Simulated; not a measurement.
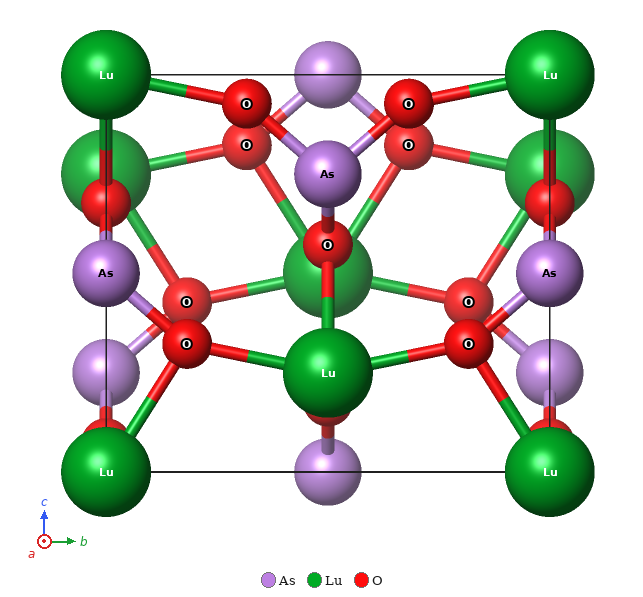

We look at a ball-and-stick model of the crystal along the a axis. Thin lines show the conventional unit cell, with boundary atoms drawn in all their periodic places.

Cell constants: a = 6.97 Å, b = 6.97 Å, c = 6.24 Å, α = 90.00°, β = 90.00°, γ = 90.00°.

The composition is LuAsO4.

**To which lattice type does it belong?**

Body-centred tetragonal.

**To which atoms is each O bonded?**

Two Lu and one As (about 2.3 to 2.4 Å to Lu, 1.7 Å to As).

**In how many dimensions do the bonds extend?**

The bonds build a three-dimensional framework.

Its origin is a structure type known for this compound. It was relaxed at fixed volume with DFT r2SCAN, scalar-relativistic, plane waves, PAW.

The r2SCAN fixed-volume relaxation behind this (12 atoms in its input) took 21 s (wall time) on 4 threads of Intel Xeon Platinum 8488C (Sapphire Rapids), with a peak memory of 1.1 GiB. The host was shared with other jobs. The program was a development build.
